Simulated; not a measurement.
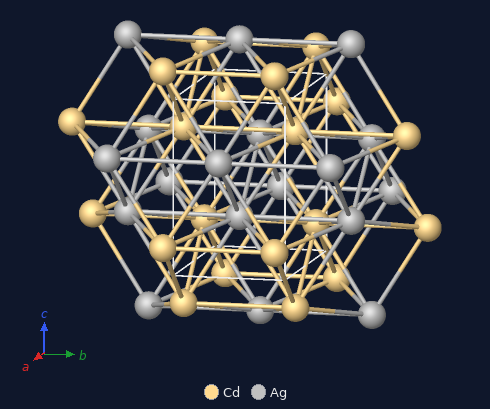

The figure gives a ball-and-stick picture of the atoms, viewed slightly off an axis. One conventional unit cell is framed, with atoms on its boundary repeated. Periodic images bonded to atoms of the box are shown as well. Cell: a = 4.87 Å, b = 3.20 Å, c = 4.99 Å, α = 90.00°, β = 90.00°, γ = 90.00°.

Origin of the cell: a structure type filled with these elements by a generator (whether the compound takes this form wasn't checked). Earlier steps of the study may have refined or changed the cell and positions. It was the input of a calculation with the program.

**What is this?**

The material is CdAg. Space group Pmma (No. 51), lattice primitive orthorhombic. The cell has 4 atoms, namely 2 Cd, 2 Ag. About every Cd there are eight Ag and four Cd (about 2.9 to 3.0 Å to Ag, 3.1 to 3.2 Å to Cd). Ag is coordinated by eight Cd and four Ag (about 2.9 to 3.0 Å to Cd, 3.1 to 3.2 Å to Ag). The bonds build a three-dimensional framework.

The calculation used DFT PBEsol, scalar-relativistic, plane waves, PAW, with E_cut = 420 eV, k-points on a 10×16×10 grid, Gaussian smearing of 0.1 eV, no spin polarisation.

**Metal or not?**

A metal: bands cross the Fermi level.

**What are the atomic charges by Bader's partition?**

Cd +0.22 e; Ag -0.22 e.

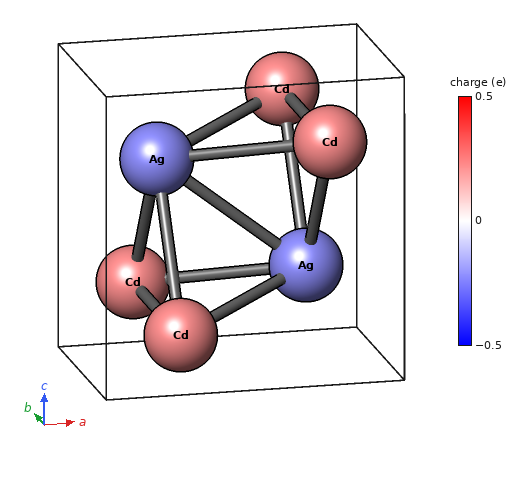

The atoms coloured by those charges. The run's cell of 4 atoms is drawn.

**Does this geometry sit at a stationary point of the energy?**

No. The largest force is 0.02 eV/Å. The pressure is -5.6 GPa, so the cell would contract.

Cost: the PBEsol single point behind this (4 atoms in its input) needed 4.8 min on one thread of Arm Neoverse N1, with a peak memory of 1.4 GiB. Launch command: `dft run input.yaml --threads 1 --pin off --max-ram 2560MiB --backend cpu --events-out ev --progress --plain --runs-dir out`. The host was shared with other jobs. The program was a development build.
